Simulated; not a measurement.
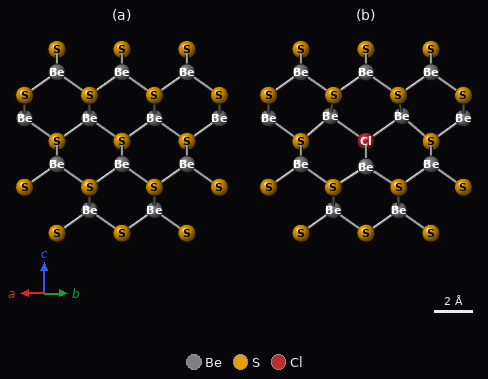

Left: perfect BeS. Right: the same region with one point defect, after relaxing the atoms in a supercell of 64 sites. Style: ball-and-stick. Shown: the atoms within 6.0 Å of one point, in a slice 4.2 Å thick across the line of sight, along [110].

These are results of DFT, PBEsol, PAW, plane waves, not measurements. Settings: plane-wave cutoff 420 eV; k-point mesh 1 × 1 × 1; mesh shifted by (0.25, 0.25, 0.25); collinear spin. Fermi-Dirac smearing of 0.01 eV. The axes drawn are those of the host's conventional cell.

> What kind of defect was made?

A sulfur atom is replaced by chlorine.

The charge state of the cell is 0.

> What does the relaxation do around it?

In the host the S atom has 4 Be at 2.09 Å; the Cl atom ends with 4 Be at 2.25 to 2.31 Å. Of the host's atoms, a beryllium atom moves furthest from its site, by 0.21 Å. The cell's net moment is 1.00 μB.

Time and hardware: a run of the PBEsol relaxation behind this (64 atoms in its input) took 3.4 s of wall time on one NVIDIA GB200 GPU, with 8 threads of Arm Neoverse V2. The machine was shared, and the program was a development build.
